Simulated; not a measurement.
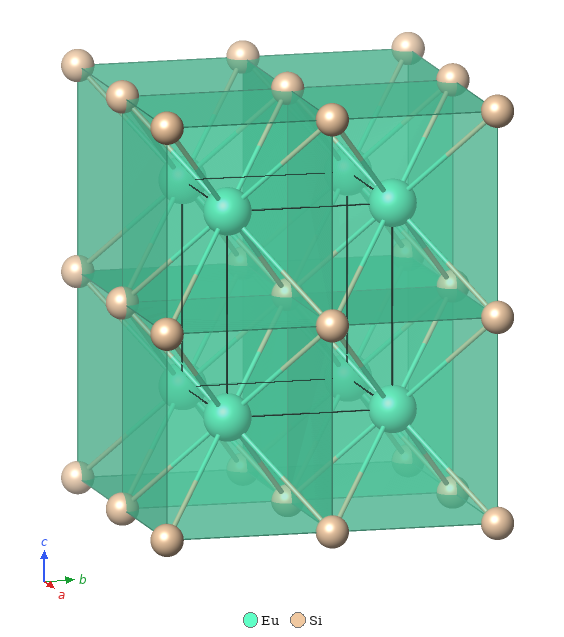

The crystal in a polyhedral representation, seen slightly off an axis. The parallelepiped is the conventional unit cell. Some atoms of the next cells are drawn as well.

EuSi, CuAu (L1₀) type, space group P4/mmm (No. 123), a = 3.372 Å, b = 3.372 Å, c = 4.136 Å, α = 90.00°, β = 90.00°, γ = 90.00°. It derives from a structure type filled with these elements by a generator (whether the compound takes this form wasn't checked). Earlier steps of the study, as a rule a relaxation of our own, may have changed the cell and positions, so they can lie some per cent off the listed ones. It went into a calculation with the program.

This one geometry was computed with an electronic-structure code (DFT, plane waves, PAW) at four levels of theory: PBE with spin-orbit coupling, r2SCAN, PBEsol and LDA.

**Which level gives the highest pressure at this volume, and what does that say about its equilibrium volume?**

Highest: r2SCAN (0.8 GPa), which points to the largest equilibrium volume. Lowest, with the smallest volume: LDA (-5.0 GPa). Levels within 0.5 GPa of each other can't be told apart.

**How does the band gap change with the level of theory?**

All levels give a metal.

**Collect the results in a table.**

| level | cutoff (eV) | k-mesh of the run's cell | gap (eV) | pressure (GPa) | absolute moment (μB/atom) |
| --- | --- | --- | --- | --- | --- |
| PBE with spin-orbit coupling | 420 | 10×10×5 | metal | -0.4 | 3.47 |
| r2SCAN | 500 | 10×10×5 | metal | 0.8 | 3.55 |
| PBEsol | 420 | 10×10×5 | metal | -3.1 | 3.49 |
| LDA | 420 | 10×10×5 | metal | -5.0 | 3.48 |

Gaps are taken on the k-mesh or band path of each run.

Wall-clock times with 4 atoms in the input: LDA single point, 15 s; PBEsol single point, 16 s; r2SCAN single point, 60 s; PBE single point with spin-orbit coupling, 3.2 min. They ran on 2 threads of Arm Neoverse V2. Launch command: `dft run input.yaml --threads 2 --pin off --max-ram 2662MiB --backend cpu --events-out ev --progress --plain --runs-dir out`. The times give a sense of scale, and aren't a controlled comparison. The hosts were shared, and the program was a development build.
